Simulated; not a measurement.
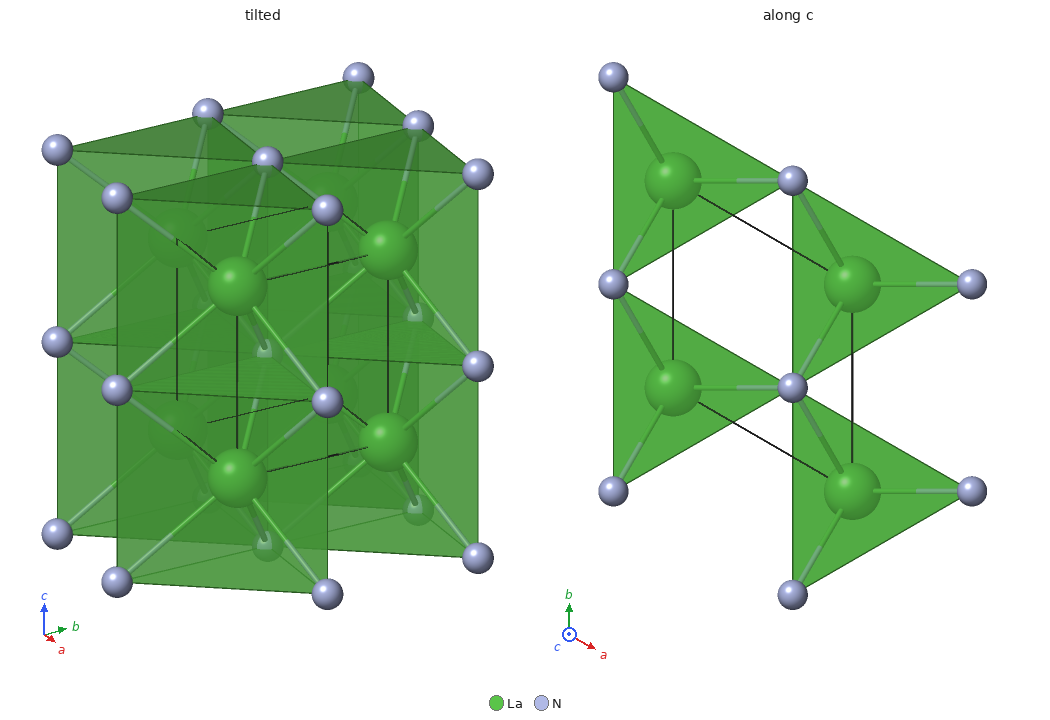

We look at a polyhedral model of the crystal slightly off an axis and along the c axis. The edges of the conventional unit cell are marked. Some atoms of the next cells are drawn as well.

LaN, tungsten carbide (WC) type, space group P-6m2 (No. 187), a = 3.567 Å, b = 3.567 Å, c = 3.248 Å, α = 90.00°, β = 90.00°, γ = 120.00°. The structure was taken from a structure type filled with these elements by a generator (whether the compound takes this form wasn't checked). Earlier steps of the study, as a rule a relaxation of our own, may have changed the cell and positions, so they can lie some per cent off the listed ones. The program was used for an electronic-structure calculation on it.

This one geometry was computed with an electronic-structure code (DFT, plane waves, PAW) at four levels of theory: PBE with spin-orbit coupling, r2SCAN, LDA and PBEsol.

### Which level gives the highest pressure at this volume, and what does that say about its equilibrium volume?

Highest: PBE with spin-orbit coupling (0.0 GPa), which points to the largest equilibrium volume. Lowest, with the smallest volume: LDA (-7.3 GPa). Levels within 0.5 GPa of each other can't be told apart.

### How does the band gap change with the level of theory?

All levels give a metal.

### Collect the results in a table.

| level | cutoff (eV) | k-mesh of the run's cell | gap (eV) | pressure (GPa) |
| --- | --- | --- | --- | --- |
| PBE with spin-orbit coupling | 420 | 12×12×10 | metal | 0.0 |
| r2SCAN | 500 | 12×12×10 | metal | -0.7 |
| LDA | 420 | 12×12×10 | metal | -7.3 |
| PBEsol | 420 | 12×12×10 | metal | -4.5 |

Gaps are taken on the k-mesh, the band path or extra points of each run.

Wall-clock times with 2 atoms in the input: LDA single point, 2.8 s; PBEsol single point, 3.1 s; r2SCAN single point, 6.4 s; PBE single point with spin-orbit coupling, 14 s. They ran on 2 threads of Arm Neoverse V2. Launch command: `dft run input.yaml --threads 2 --pin off --max-ram 2662MiB --backend cpu --events-out ev --progress --plain --runs-dir out`. The times give a sense of scale, and aren't a controlled comparison. The hosts were shared with other jobs. The program was a development build.
